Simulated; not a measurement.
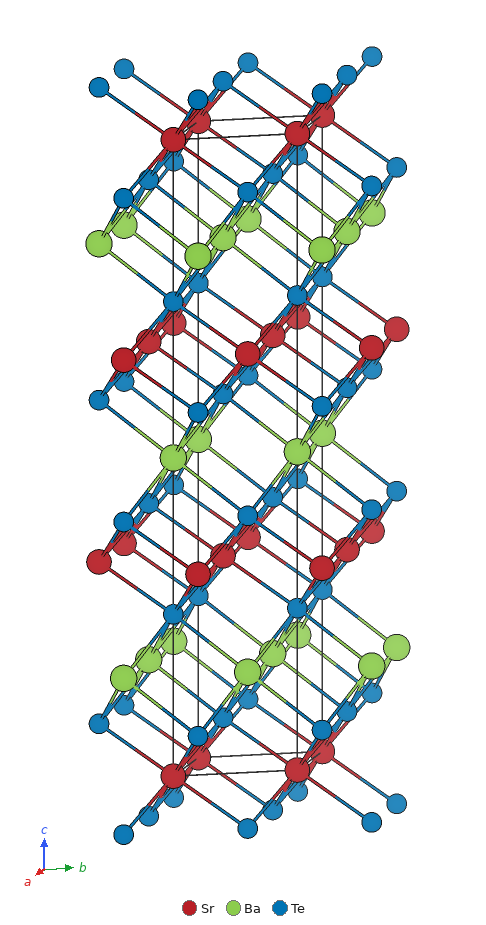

Crystal structure, ball-and-stick style, seen slightly off an axis. One conventional unit cell is outlined, and atoms on its boundary appear in each equivalent place. Every bond is drawn to its end, so some atoms lie outside the box.

BaSrTe$_{2}$, α-NaFeO₂ type, space group R-3m (No. 166), a = 4.838 Å, b = 4.838 Å, c = 23.718 Å, α = 90.00°, β = 90.00°, γ = 120.00°. It goes back to a structure type filled with these elements by a generator (whether the compound takes this form wasn't checked). The cell was then strained or its atoms displaced on purpose. It went into a calculation with the program.

This one geometry was computed with an electronic-structure code (DFT, plane waves, PAW) at three levels of theory: r2SCAN, HSE06 and PBE. It was relaxed with r2SCAN and then strained.

How does the band gap change with the level of theory?

PBE: a gap of 1.62 eV, indirect; r2SCAN: a gap of 1.99 eV, indirect; HSE06: a gap of 2.32 eV, indirect.

Collect the results in a table.

| level | cutoff (eV) | k-mesh of the run's cell | gap (eV) | pressure (GPa) |
| --- | --- | --- | --- | --- |
| r2SCAN | 500 | 6×6×6 | 1.99 | 0.6 |
| HSE06 | 420 | 4×4×4 | 2.32 | 0.4 |
| PBE | 420 | 6×6×6 | 1.62 | 0.7 |

Gaps are taken on the k-mesh or band path of each run.

Wall-clock times with 4 atoms in the input: PBE single point, 3.3 s; r2SCAN single point, 7.6 s; HSE06 single point, 2 min. They ran on 4 threads (processor not recorded). Each time covers all that its run computed. The program was a development build.
